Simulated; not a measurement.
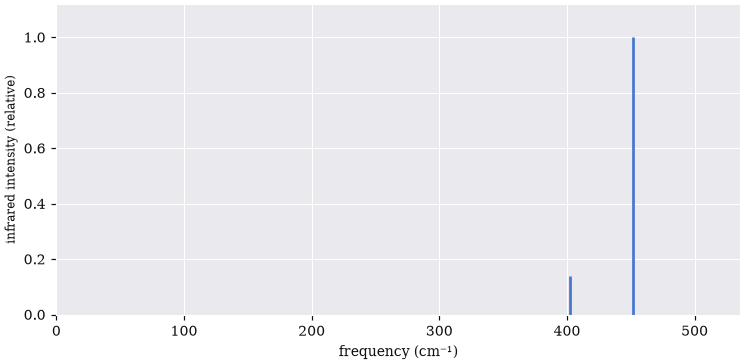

The figure shows the infrared spectrum of the zone-centre phonons for GaO, space group P6_3/mmc (No. 194) (cell built by us, not taken from a database). The spectrum is scaled to its strongest line. These are zero-field (TO) frequencies; inactive modes don't show.

The given structure:
```xyz
8
Lattice="3.1047 0.0000 0.0000 -1.5523 2.6887 0.0000 0.0000 0.0000 13.9146" Properties=species:S:1:pos:R:3 pbc="T T T"
Ga    0.0000    1.7925    2.2260
Ga    1.5523    0.8962    9.1833
Ga    0.0000    1.7925    4.7313
Ga    1.5523    0.8962   11.6887
O     0.0000    1.7925    8.4554
O     1.5523    0.8962    1.4981
O     0.0000    1.7925   12.4165
O     1.5523    0.8962    5.4592
```

Computed with an electronic-structure code: infrared-active and silent optical phonons at the zone centre of an insulator with atoms at rest in the given cell, intensity summed over the level, zero macroscopic field, imaginary frequencies are negative; PAW. Level: PBE, no spin polarisation.

- wave cutoff: 420 eV
- k mesh: 12×12×2
- occupations: fixed
- pressure: 0 GPa

Which are the strongest infrared lines?

Answer. The strongest infrared line is at 451.5 cm⁻¹, followed by 402.6 (14 % of it).

Limits of the calculation: response not fully shown to be converged on the k mesh; weakly bound, no dispersion correction.

The computed values:

```tsv
frequency (cm⁻¹)	degeneracy	infrared ((D/Å)²/amu)
19.0	1	0
21.9	2	0
74.8	2	0
77.6	2	0
196.2	1	0
197.5	1	0
402.6	1	11.8
451.3	2	0
451.5	2	84.4
452.0	2	0
452.2	2	0
477.4	1	0
487.2	1	0
490.7	1	0
```

A run of the PBE phonon calculation behind this took 6.8 min of wall time on 2 threads of Arm Neoverse V2, with a peak memory of 2.1 GiB. The command was `dft run input.yaml --threads 2 --pin off --max-ram 6144MiB --backend cpu --events-out ev --progress --plain --runs-dir out`. The host was shared, so the time is rough. The program was a development build.
